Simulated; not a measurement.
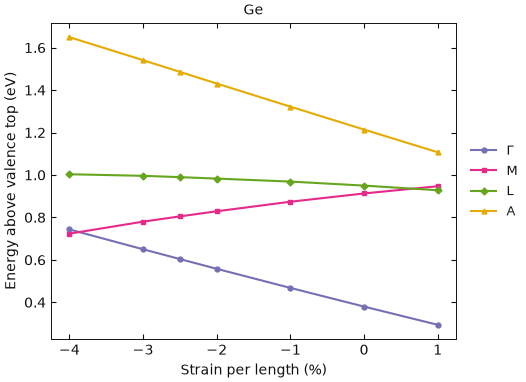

Lowest conduction level at each named k point, counted from the valence-band top at Γ. The names follow the standardised cell of this lattice; in reduced coordinates of the cell that was run, M is (0.5, 0, 0), L is (0.5, 0, 0.5) and A is (0, 0, 0.5).

System: hexagonal-diamond (lonsdaleite-type) Ge, space group P6_3/mmc (No. 194), 4 atoms in the cell, relaxed with r2SCAN; unstrained, a = 3.998 Å, c = 6.593 Å (hexagonal axes). All lengths are scaled by the strain listed, and the atoms are relaxed again with r2SCAN. Points keep the names and reduced coordinates of the unstrained primitive cell. Method: HSE06, built-in PAW set, no spin polarisation, no spin-orbit coupling, 6×6×4 k mesh, 420 eV cutoff, Fermi-Dirac smearing of 0.02 eV.

How does each level move from −4 % to +1 %?

Γ falls by 0.45 eV, M rises by 0.23 eV, L falls by 0.07 eV and A falls by 0.54 eV.

How fast do the levels move with strain?

Straight lines through the points have slopes of −90 at Γ, +44 at M, −15 at L and −109 at A (meV for each 1 % of strain).

The values:
```
strain  Γ (eV)  M (eV)  L (eV)  A (eV)
  −4 %    0.74    0.72    1.00    1.65
  −3 %    0.65    0.78    1.00    1.54
−2.5 %    0.60    0.80    0.99    1.49
  −2 %    0.56    0.83    0.98    1.43
  −1 %    0.47    0.87    0.97    1.32
   0 %    0.38    0.91    0.95    1.21
  +1 %    0.29    0.95    0.93    1.11
```

Spin-orbit coupling is left out, which matters for Ge. The PAW data sets were made with another functional. The cell was built by a generator and needn't be a form met in nature. The k mesh is thin for exact exchange.

Run times: 7 timed runs behind this (HSE06 single point; inputs of 4 atoms) needed 48 s to 3.7 min of wall time each (median 96 s), on 2 to 4 threads of AMD EPYC 7R13 (Zen 3) or Arm Neoverse V2 (where recorded), plus one NVIDIA H100 GPU for 4 of the runs. Some hosts were shared, so the times are rough. The program was a development build.
